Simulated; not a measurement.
O₃₃Sr₃₁: several calculations on one system

## 1. Relaxation

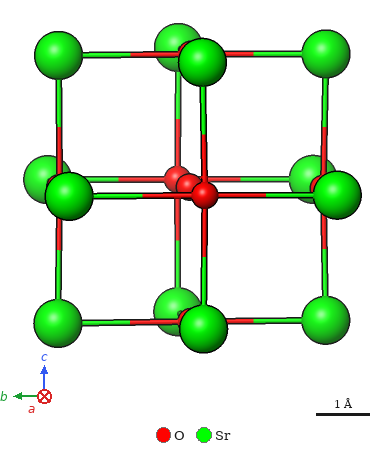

A defect cell of composition O33Sr31 (cell charge +2), before the relaxation. Style: ball-and-stick. Shown: the atoms within 4.2 Å of the atom that moves most (axes of the cell of the calculation (origin shifted)), from a free direction.

Method: DFT, PBEsol, PAW, plane waves.

Settings: plane-wave cutoff 420 eV; k-point mesh 1 × 1 × 1; mesh shifted by (0.25, 0.25, 0.25); no spin polarisation; atoms relaxed in a fixed cell; force threshold 0.03 eV/Å; at most 80 steps.

```
O Sr
1.0
    10.24549    0.00000    0.00000
     0.00000   10.24549    0.00000
     0.00000    0.00000   10.24549
O Sr
33 31
Direct
  0.24683 0.99901 0.99544
  0.24691 0.99774 0.50003
  0.24909 0.49936 0.00293
  0.24859 0.49769 0.50158
  0.75103 0.99745 0.00070
  0.75074 0.00173 0.50161
  0.74844 0.49996 0.00162
  0.74813 0.50336 0.50008
  0.99917 0.25002 0.99699
  0.99821 0.25348 0.50019
  0.99791 0.74883 0.99795
  0.00170 0.74962 0.50301
  0.49791 0.24644 0.00152
  0.50421 0.25236 0.49694
  0.49804 0.74996 0.00664
  0.50335 0.74661 0.50148
  0.00105 0.99776 0.25409
  0.99836 0.99799 0.75278
  0.00045 0.49816 0.24811
  0.00163 0.49936 0.74849
  0.49955 0.99916 0.25068
  0.49811 0.99914 0.75134
  0.49819 0.50085 0.24973
  0.49994 0.50001 0.74977
  0.50242 0.50351 0.50121
  0.24931 0.24649 0.25148
  0.25109 0.24881 0.75193
  0.25207 0.74864 0.25119
  0.24933 0.75166 0.75098
  0.75086 0.24987 0.24753
  0.75064 0.25100 0.75058
  0.74874 0.75458 0.25090
  0.75137 0.74784 0.74945
  0.00199 0.00129 0.99949
  0.00098 0.00369 0.50031
  0.99986 0.49594 0.99973
  0.99916 0.50062 0.50253
  0.49922 0.00356 0.99849
  0.49759 0.99886 0.49774
  0.50194 0.50096 0.99633
  0.25077 0.24866 0.00073
  0.25195 0.24917 0.50033
  0.25083 0.74897 0.99853
  0.25314 0.75159 0.50082
  0.74669 0.25030 0.00103
  0.74705 0.24921 0.49871
  0.75230 0.74894 0.00018
  0.74851 0.74662 0.50096
  0.25182 0.00123 0.24649
  0.24991 0.99774 0.74731
  0.24841 0.49998 0.25154
  0.24769 0.50224 0.75034
  0.74842 0.00140 0.25065
  0.74901 0.99891 0.74975
  0.74818 0.50291 0.25244
  0.75133 0.50140 0.74649
  0.00441 0.25097 0.25029
  0.00166 0.24783 0.75222
  0.99953 0.75113 0.24901
  0.00431 0.74986 0.74631
  0.50142 0.24810 0.25056
  0.50043 0.24767 0.74880
  0.49834 0.75033 0.24773
  0.49993 0.74895 0.74890
```

Q: Where does the relaxation end?

A: The largest move is that of O25, 1.36 Å roughly along +b. By element the largest moves are O 1.36 Å, Sr 0.14 Å. The cell stays as it was. Near-neighbour distances that change, for instance: O16–O25 2.491 → 1.366 Å, O25–Sr64 3.573 → 2.715 Å, O25–Sr48 3.544 → 2.722 Å, O25–Sr63 3.625 → 3.013 Å. New near contacts form, among them: O16–O25 (2.49 → 1.37 Å), O25–Sr44 (3.60 → 3.00 Å), O25–Sr48 (3.54 → 2.72 Å), O25–Sr63 (3.63 → 3.01 Å). Over 13 geometry steps the energy falls by 3.640 eV per cell of the calculation. Largest force component: 0.77 eV/Å at the start, 0.024 eV/Å at the end. Cost: 21 s on 1 × NVIDIA GB300 Max-Q with 8 threads of Arm Neoverse-V2, peak memory 1.9 GiB.

Step by step:

```
step  E − E(0), meV/atom  largest force component, eV/Å
   0                0.00                         0.7711
   1               -3.89                         0.6899
   2              -13.13                         0.6327
   3              -17.38                         1.1578
   4              -23.13                         1.7639
   5              -31.26                         2.5250
   6              -43.12                         3.0316
   7              -50.18                         2.7135
   8              -53.11                         3.3795
   9              -56.19                         1.1110
  10              -56.83                         0.0759
  11              -56.86                         0.0215
  12              -56.86                         0.0333
  13              -56.87                         0.0238
```

The end point in the same view:

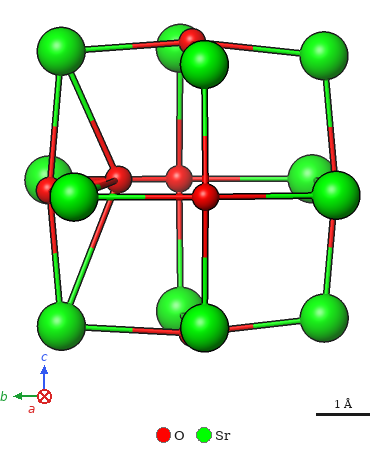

Limits of the set-up: the cell is charged, on a uniform background, and energies carry no finite-size correction.

## 2. Relaxation

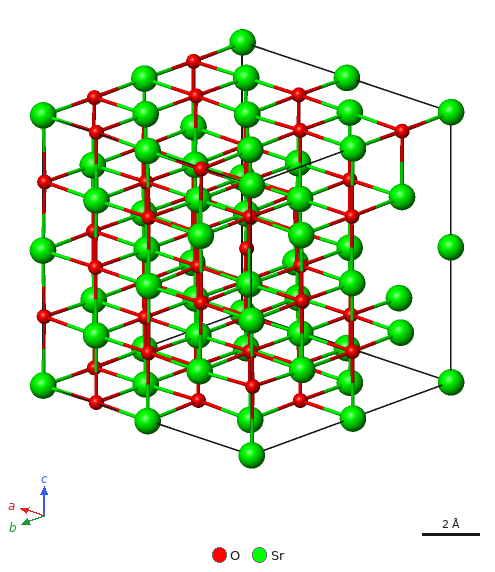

Starting structure of a defect cell of composition O₃₃Sr₃₁ (cell charge −1). A ball-and-stick model of the cell of the calculation (origin shifted), seen from a free direction.

Method: DFT, PBEsol, PAW, plane waves.

(plane-wave cutoff 420 eV; k-point mesh 1 × 1 × 1; mesh shifted by (0.25, 0.25, 0.25); collinear spin; atoms relaxed in a fixed cell; force threshold 0.03 eV/Å; at most 80 steps)

```
O Sr
1.0
    10.24549    0.00000    0.00000
     0.00000   10.24549    0.00000
     0.00000    0.00000   10.24549
O Sr
33 31
Direct
  0.24683 0.99901 0.99544
  0.24691 0.99774 0.50003
  0.24909 0.49936 0.00293
  0.24859 0.49769 0.50158
  0.75103 0.99745 0.00070
  0.75074 0.00173 0.50161
  0.74844 0.49996 0.00162
  0.74813 0.50336 0.50008
  0.99917 0.25002 0.99699
  0.99821 0.25348 0.50019
  0.99791 0.74883 0.99795
  0.00170 0.74962 0.50301
  0.49791 0.24644 0.00152
  0.50421 0.25236 0.49694
  0.49804 0.74996 0.00664
  0.50335 0.74661 0.50148
  0.00105 0.99776 0.25409
  0.99836 0.99799 0.75278
  0.00045 0.49816 0.24811
  0.00163 0.49936 0.74849
  0.49955 0.99916 0.25068
  0.49811 0.99914 0.75134
  0.49819 0.50085 0.24973
  0.49994 0.50001 0.74977
  0.50242 0.50351 0.50121
  0.24931 0.24649 0.25148
  0.25109 0.24881 0.75193
  0.25207 0.74864 0.25119
  0.24933 0.75166 0.75098
  0.75086 0.24987 0.24753
  0.75064 0.25100 0.75058
  0.74874 0.75458 0.25090
  0.75137 0.74784 0.74945
  0.00199 0.00129 0.99949
  0.00098 0.00369 0.50031
  0.99986 0.49594 0.99973
  0.99916 0.50062 0.50253
  0.49922 0.00356 0.99849
  0.49759 0.99886 0.49774
  0.50194 0.50096 0.99633
  0.25077 0.24866 0.00073
  0.25195 0.24917 0.50033
  0.25083 0.74897 0.99853
  0.25314 0.75159 0.50082
  0.74669 0.25030 0.00103
  0.74705 0.24921 0.49871
  0.75230 0.74894 0.00018
  0.74851 0.74662 0.50096
  0.25182 0.00123 0.24649
  0.24991 0.99774 0.74731
  0.24841 0.49998 0.25154
  0.24769 0.50224 0.75034
  0.74842 0.00140 0.25065
  0.74901 0.99891 0.74975
  0.74818 0.50291 0.25244
  0.75133 0.50140 0.74649
  0.00441 0.25097 0.25029
  0.00166 0.24783 0.75222
  0.99953 0.75113 0.24901
  0.00431 0.74986 0.74631
  0.50142 0.24810 0.25056
  0.50043 0.24767 0.74880
  0.49834 0.75033 0.24773
  0.49993 0.74895 0.74890
```

Question: What does the optimiser find from here?

Answer: The atom that moves furthest is O25 (0.80 Å along [1 1 1]). Largest moves by element: O 0.80 Å, Sr 0.09 Å. The lattice vectors keep their values. Near-neighbour distances that change, for instance: O25–Sr56 3.580 → 2.899 Å, O25–Sr64 3.573 → 2.900 Å, O25–Sr48 3.544 → 2.903 Å, O14–Sr39 2.598 → 2.346 Å. New near contacts form, among them: O25–Sr48 (3.54 → 2.90 Å), O25–Sr56 (3.58 → 2.90 Å), O25–Sr64 (3.57 → 2.90 Å). Bond angles that change, for instance: O14–Sr61–O23 89.2° → 102.2°, O16–Sr63–O23 88.7° → 101.3°, O4–Sr42–O14 90.1° → 102.2°. The energy falls by 1.681 eV per cell of the calculation in 8 geometry steps. Largest force component: 1.6 eV/Å at the start, 0.019 eV/Å at the end. Cost: 15 s on 1 × NVIDIA GB300 Max-Q with 8 threads of Arm Neoverse-V2, peak memory 2 GiB.

After the run, drawn alike:

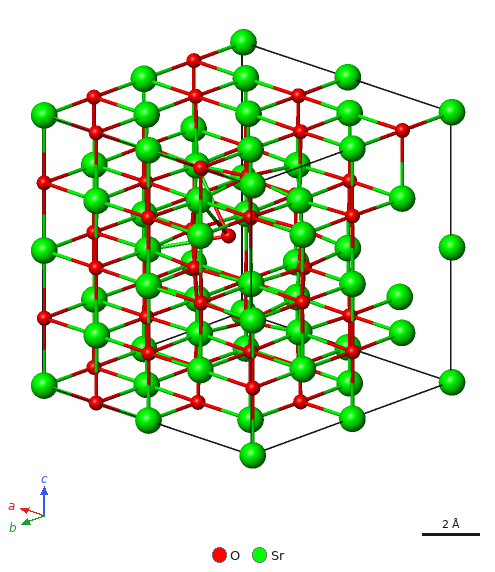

Limits of the set-up: the cell is charged, on a uniform background, and energies carry no finite-size correction.

## 3. Defect

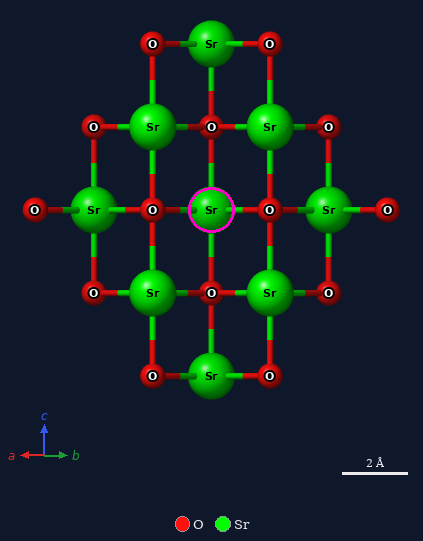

Perfect SrO. A ball-and-stick model of the atoms within 6.0 Å of one point, in a slice 4.2 Å thick across the line of sight, seen along [110].

All numbers below come from an electronic-structure code, DFT, PBEsol, PAW, plane waves. (plane-wave cutoff 420 eV; k-point mesh 1 × 1 × 1; mesh shifted by (0.25, 0.25, 0.25); collinear spin) Fermi-Dirac smearing of 0.01 eV. A uniform background neutralises the charged cell. The axes drawn are those of the host's conventional cell.

A strontium atom is replaced by oxygen at the ringed place, in charge state −1. The supercell has 64 sites, and the atoms are relaxed at the host's cell.

> Predict the relaxed surroundings of the defect.

In the host the Sr atom has 6 O at 2.56 Å; the O atom ends with 3 O at 2.36 Å. Of the host's atoms, an oxygen atom moves furthest from its site, by 0.21 Å. The O atom itself moves about 0.86 Å from where it was put, the exact value depending on how a shift of the host is counted. The cell's net moment is 3.00 μB.

The relaxed defect, seen from the same direction:

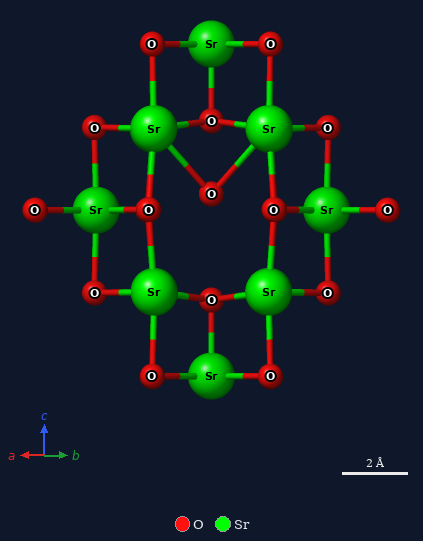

Limits of the set-up: the cell is charged, on a uniform background, and energies carry no finite-size correction.

## 4. Defect

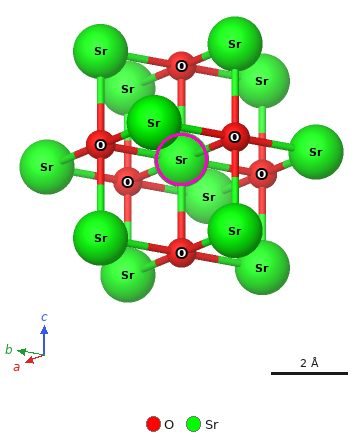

Perfect SrO. A ball-and-stick model of the atoms within 3.8 Å of one point, seen from a free direction.

Method: DFT, PBEsol, PAW, plane waves. Set-up: plane-wave cutoff 420 eV; k-point mesh 1 × 1 × 1; mesh shifted by (0.25, 0.25, 0.25); no spin polarisation. Fermi-Dirac smearing of 0.01 eV. A uniform background neutralises the charged cell. The axes drawn are those of the host's conventional cell.

A strontium atom is replaced by oxygen at the ringed place, in charge state −2. The supercell has 64 sites, and the atoms are relaxed at the host's cell.

### How do the neighbours respond?

In the host the Sr atom has 6 O at 2.56 Å; the O atom ends with 1 O at 1.46 Å. Of the host's atoms, an oxygen atom moves furthest from its site, by 0.50 Å. The O atom itself moves about 1.60 Å from where it was put, the exact value depending on how a shift of the host is counted.

The relaxed defect, seen from the same direction:

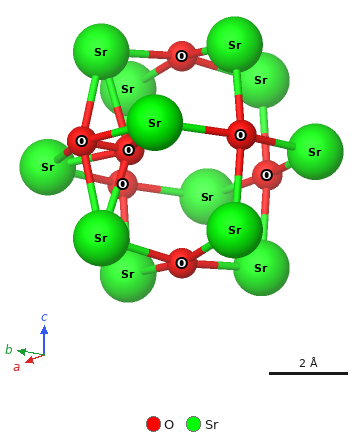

Limits of the set-up: the cell is charged, on a uniform background, and energies carry no finite-size correction.
